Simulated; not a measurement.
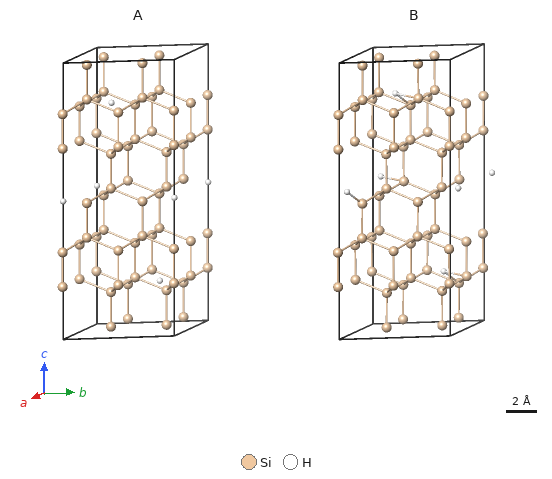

Two geometries of a defect cell of composition Si16H, drawn at one scale. One is the start of a relaxation, the other its converged end. A ball-and-stick model of the conventional cell (3 times the calculation's cell) (origin shifted), seen slightly off an axis. Lengths and directions refer to the drawn axes.

The calculation used an electronic-structure code, DFT PBE-D3(BJ), scalar-relativistic, plane waves, PAW. Set-up: plane-wave cutoff 420 eV; k-point mesh 2 × 2 × 2; occupations fermi dirac; smearing width 0.02 eV; collinear spin; atoms relaxed in a fixed cell; force threshold 0.08 eV/Å; at most 25 steps.

### Which of the two is the end point?

Structure B is the relaxed one. It is an interstitial H in diamond Si. The run prepares the start of a later molecular dynamics calculation, from a guessed geometry. After 9 geometry steps the energy has fallen by 0.182 eV per cell of the calculation. The largest force component goes from 0.12 to 0.023 eV/Å. The forces were under the threshold at step 1 (counted from 0), but the run went on from there. The largest move is that of the H atom, 0.93 Å along [−2 2 1]. Largest moves by element: H 0.93 Å, Si 0.08 Å. The cell doesn't change. Some distances before and after: H–Si 2.210 → 1.685 Å, H–Si 2.231 → 1.991 Å, Si–Si 2.351 → 2.383 Å, Si–Si 2.351 → 2.335 Å. New near contacts form: H–Si (2.21 → 1.68 Å). Bond angles that change, for instance: Si–Si–Si 109.5° → 106.9°. The program noted that the starting moments weren't kept. The run took of the order of 70 core-seconds on a shared host.

Limits of the set-up: the k-point mesh may be coarse for a cell with partly filled bands; the periodic images lie only 7.7 Å apart, so the values are limited by the cell's size.
